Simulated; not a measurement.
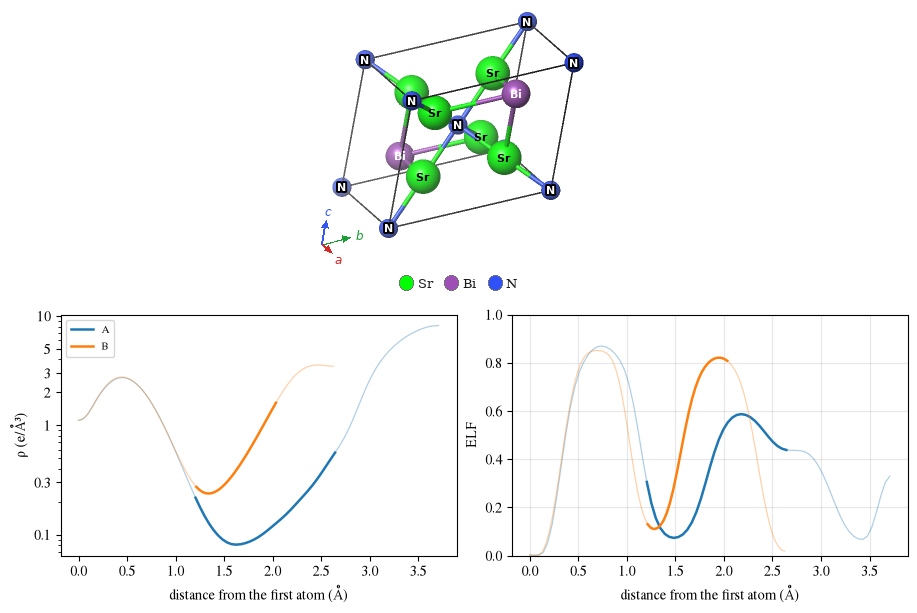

Figure. Sr₃BiN. Valence pseudo-density and ELF along straight lines between neighbouring atoms. Thin, pale parts lie inside the atomic spheres. The structure is drawn too.

Space group Pm-3m; started from the calcite_167 prototype, which need not be the ambient phase.

The calculation used DFT PBE, scalar-relativistic, plane waves, PAW.

Core electrons are frozen (PAW), and the valence fields are smoothed inside the atomic spheres.

Q: Which curve belongs to which contact (Sr–Bi and Sr–N)? The first atom named is at distance zero.

A: Curve A: Sr–Bi (3.71 Å): ρ at the midpoint is about 0.1 e/Å³, with its minimum of 0.08 e/Å³ about 1.6 Å from Sr; the ELF peaks at about 0.60 in the valence shell of Bi, 1.5 Å from its nucleus, and drops to about 0.05 between the two atoms; no localised pair shows between them. Curve B: Sr–N (2.62 Å): ρ is about 0.24 e/Å³ halfway; the ELF peaks at about 0.80 in the valence shell of N, 0.7 Å from its nucleus, and drops to about 0.10 between the two atoms: an ionic contact with no shared pair.

Run time: the PBE cell relaxation behind this (10 atoms in its input) took 4.1 min of wall time on one thread of Arm Neoverse V1, with a peak memory of 0.74 GiB. Command: `dft run input.yaml --threads 1 --pin off --max-ram 2560MiB --backend cpu --events-out ev --progress --plain --runs-dir out`. The host was shared with other jobs. The program was a development build.
